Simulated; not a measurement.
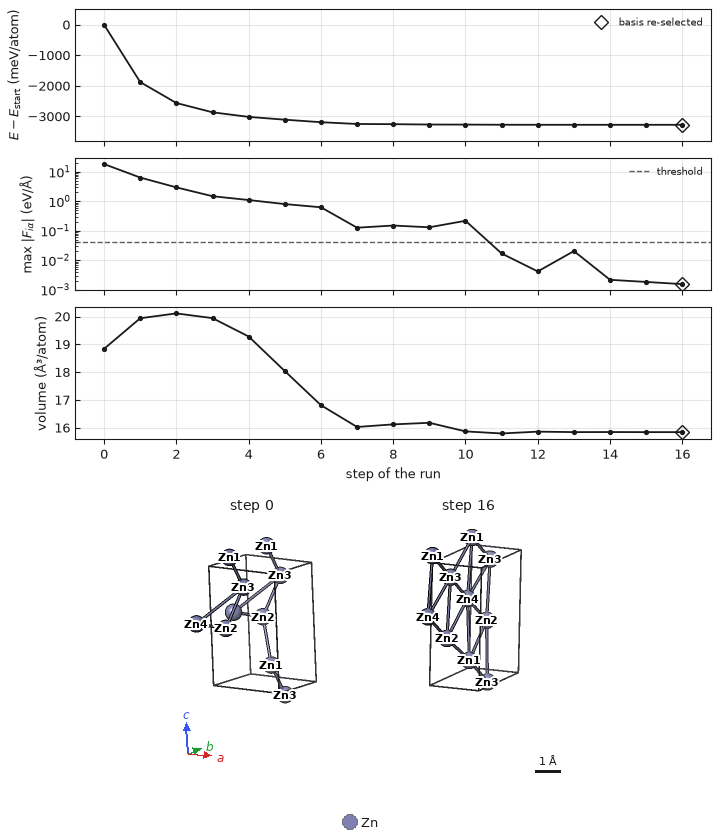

First and last geometry of a relaxation of crystalline Zn (built on the random type) (coarse preliminary run), with the history of the run. The picture is a ball-and-stick view of the cell of the calculation, seen slightly off an axis.

Case: random cell without symmetry.

All numbers below come from DFT PBE, scalar-relativistic, plane waves, PAW. Set-up: plane-wave cutoff 420 eV; k-point mesh 6 × 4 × 4; occupations gaussian; smearing width 0.1 eV; no spin polarisation; cell and atoms relaxed; force threshold 0.04 eV/Å; at most 70 steps.

What do the curves and the structures tell?

It converged. The energy falls by 3274 meV per atom in 15 accepted moves (16 points after the start). The largest force component goes from 18 to 0.0015 eV/Å. The pressure goes from 65.05 to −0.07 GPa. At 1 point the geometry stayed and the basis and grid were re-selected for the new cell (energy shift of 0.5 meV per atom at most each time). Zn1 moves most relative to the cell: 1.11 Å along [−1 −3 0]. The volume changes by −15.9 %, with a 3.690 → 3.058 Å (−17.1 %), b 4.539 → 4.681 Å (+3.1 %), c 4.975 → 5.083 Å (+2.2 %), α 96.8° → 90.6°, β 87.8° → 85.0°, γ 114.4° → 119.0°. Among the contacts that change: Zn1–Zn2 4.729 → 2.669 Å, Zn1–Zn3 3.744 → 2.650 Å, Zn1–Zn3 (another image) 1.691 → 2.680 Å, Zn2–Zn4 1.716 → 2.677 Å. Among the angles between lasting bonds that change: Zn2–Zn1–Zn3 134.8° → 56.9°, Zn1–Zn2–Zn4 99.5° → 56.9°, Zn3–Zn2–Zn4 95.0° → 60.9°. The space group, which depends on the tolerance, stays P1 (No. 1).

| step | E − E(0), meV/atom | largest force component, eV/Å | pressure, GPa | volume, Å³/atom | note |
| --- | --- | --- | --- | --- | --- |
| 0 | 0.00 | 18.3417 | 65.05 | 18.838 |  |
| 1 | -1876.81 | 6.3987 | 26.43 | 19.938 |  |
| 2 | -2560.66 | 2.9676 | 10.84 | 20.112 |  |
| 3 | -2865.15 | 1.4879 | 3.19 | 19.942 |  |
| 4 | -3015.07 | 1.1046 | -0.03 | 19.281 |  |
| 5 | -3106.65 | 0.8043 | -0.77 | 18.039 |  |
| 6 | -3189.00 | 0.6266 | -0.78 | 16.812 |  |
| 7 | -3247.20 | 0.1269 | 0.18 | 16.028 |  |
| 8 | -3253.62 | 0.1503 | -0.27 | 16.122 |  |
| 9 | -3265.42 | 0.1311 | -0.61 | 16.179 |  |
| 10 | -3267.58 | 0.2181 | 0.05 | 15.869 |  |
| 11 | -3272.26 | 0.0169 | -0.04 | 15.795 |  |
| 12 | -3273.50 | 0.0042 | -0.08 | 15.860 |  |
| 13 | -3273.96 | 0.0204 | 0.05 | 15.844 |  |
| 14 | -3274.11 | 0.0022 | -0.06 | 15.846 |  |
| 15 | -3274.18 | 0.0018 | 0.02 | 15.843 |  |
| 16 | -3273.68 | 0.0015 | -0.07 | 15.843 | same geometry, new basis |

Time and hardware: the PBE cell relaxation behind this (4 atoms in its input) took 69 s of wall time on 4 threads (processor not recorded). The program was a development build.
